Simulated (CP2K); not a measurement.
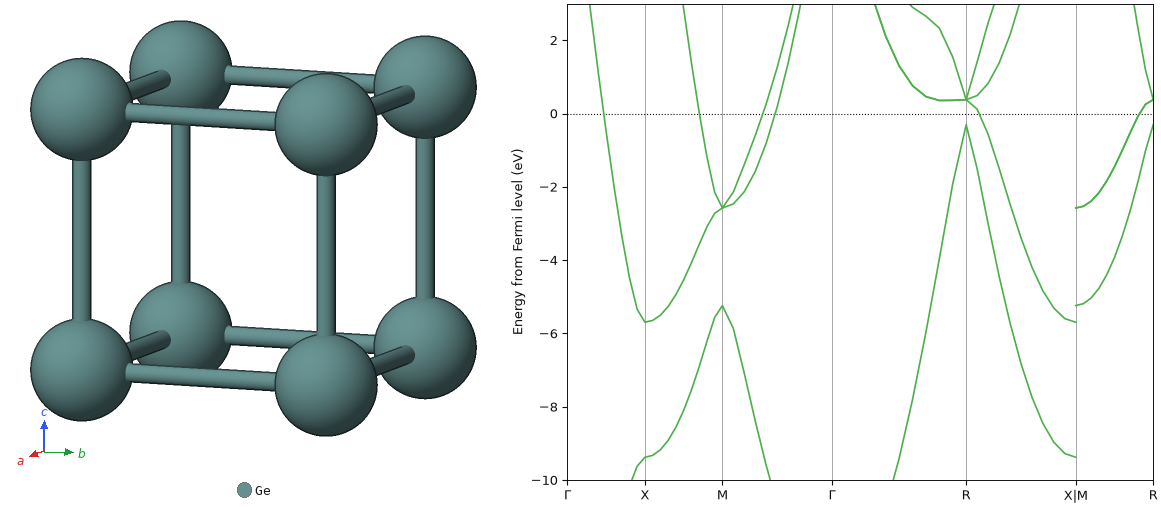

Band structure, beside the structure. Energies are counted from the Fermi level.

Calculation on simple cubic Ge, space group Pm-3m (No. 221), 1 atom in the cell; cubic a = 2.710 Å.

Level of theory: r2SCAN, POTENTIAL_UZH Ge GTH-SCAN-q4; TZVP-MOLOPT-SCAN-GTH basis, no spin polarisation, no spin-orbit coupling, 10×10×10 k mesh, Fermi-Dirac smearing of 0.1 eV; code CP2K 2026.2.

Question: Is there a gap at the Fermi level?

Answer: A metal: 2 bands cross the Fermi level along this path.

Question: On which lines of the path do bands cross the Fermi level?

Answer: Bands cross the Fermi level on Γ–X, X–M, M–Γ, R–X and M–R, and not on Γ–R.

Question: Which levels at R lie nearest to the Fermi level?

Answer: At R the nearest levels lie 0.31 eV below and 0.38 eV above the Fermi level.

The basis of atomic orbitals isn't converged, which shifts gaps and empty levels. The cell is at −6 GPa in this functional and basis. The cell was built by a generator and needn't be a form met in nature. Bands are joined in order of energy, so crossings between the computed points show as kinks or gaps.

Cost: the r2SCAN band structure behind this needed 13 s on one thread of Arm Neoverse V1. Command: `OMP_NUM_THREADS=1 cp2k.psmp -i ge_bands.inp -o ge_bands.out`. The host was shared with other jobs.
